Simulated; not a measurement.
System: In₈SbAs₇.

Input file:

```
crystal:
  lattice:
    - [-6.1454980362, 0.0, 6.1454980362]
    - [-6.1454980362, -6.1454980362, 0.0]
    - [0.0, -6.1454980362, 6.1454980362]
  atoms:
    - { symbol: In, position: [-0.0044379479, 0.5133138436, -0.0044379479] }
    - { symbol: In, position: [-0.0044379479, -0.0044379479, -0.0044379479] }
    - { symbol: In, position: [-0.0010124435, 0.5003374812, 0.5003374812] }
    - { symbol: In, position: [-0.0044379479, -0.0044379479, 0.5133138436] }
    - { symbol: In, position: [0.5003374812, 0.5003374812, -0.0010124435] }
    - { symbol: In, position: [0.5133138436, -0.0044379479, -0.0044379479] }
    - { symbol: In, position: [0.5003374812, 0.5003374812, 0.5003374812] }
    - { symbol: In, position: [0.5003374812, -0.0010124435, 0.5003374812] }
    - { symbol: Sb, position: [0.125, 0.125, 0.125] }
    - { symbol: As, position: [0.125484812, 0.624515188, 0.125484812] }
    - { symbol: As, position: [0.125484812, 0.125484812, 0.624515188] }
    - { symbol: As, position: [0.125484812, 0.624515188, 0.624515188] }
    - { symbol: As, position: [0.624515188, 0.125484812, 0.125484812] }
    - { symbol: As, position: [0.624515188, 0.624515188, 0.125484812] }
    - { symbol: As, position: [0.624515188, 0.125484812, 0.624515188] }
    - { symbol: As, position: [0.625, 0.625, 0.625] }
basis:
  ecutwfc: 420
kpoints:
  mp_grid: { grid: [6, 6, 6] }
hamiltonian:
  xc: pbesol
scf:
  occupations: { method: gaussian, width: 0.1 }
output:
  forces: true
  stress: true
  eigenvalues: true
  write_density: true
  write_potential: true
  elf: true
  volumetric_format: npy
relax:
  adjacent_minimum: "off"
  f_tol: 0.005
  max_steps: 80
  cell: { stress_tol: 0.05 }
```

Run with:

```sh
dft run input.yaml --threads 4 --pin off --max-ram 10240MiB --backend cpu --events-out ev --progress --plain --runs-dir out
```

Below, planes, directions and counts refer to the conventional cell (a = 12.29 Å, b = 12.29 Å, c = 12.29 Å, α = 90.00°, β = 90.00°, γ = 90.00°).

The fields are those of the relaxed geometry.

Space group F-43m; a generated structure, not necessarily the stable one.

These are results of an electronic-structure code, DFT PBEsol, scalar-relativistic, plane waves, PAW, not measurements.

What will maps of the valence pseudo-density and electron localisation function show?

Answer. In–As (2.63 Å): ρ at the midpoint is about 0.41 e/Å³; the ELF peaks at about 0.75 between the atoms.
In–Sb (2.75 Å): ρ at the midpoint is about 0.39 e/Å³; the ELF peaks at about 0.65 between the atoms.

Metal or insulator at this level of theory?

Answer. It has no gap at the Fermi level at this level of theory.

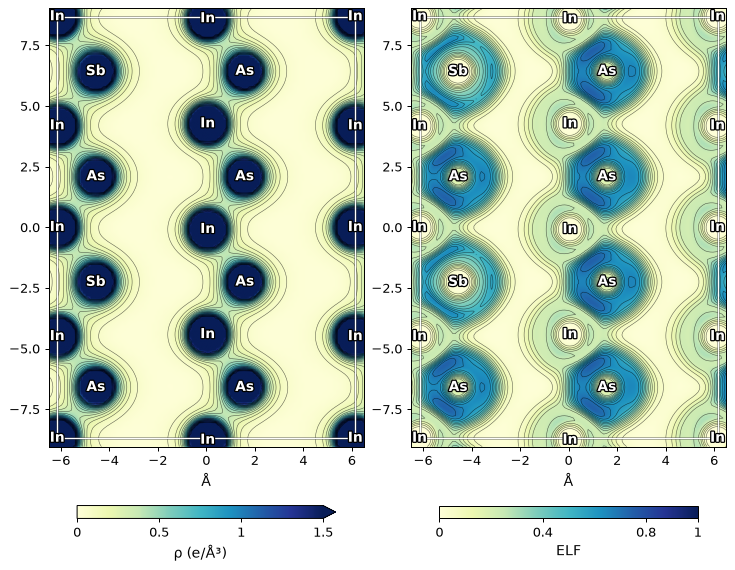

Computed valence pseudo-density and electron localisation function on the (011) plane of the conventional cell, in this order. 

Core electrons are frozen (PAW), and the valence fields are smoothed inside the atomic spheres.

A run of the PBEsol cell relaxation behind this (16 atoms in its input) took 4.3 min (wall time) on 4 threads of Arm Neoverse N1, with a peak memory of 2 GiB. The host was shared, and the program was a development build.
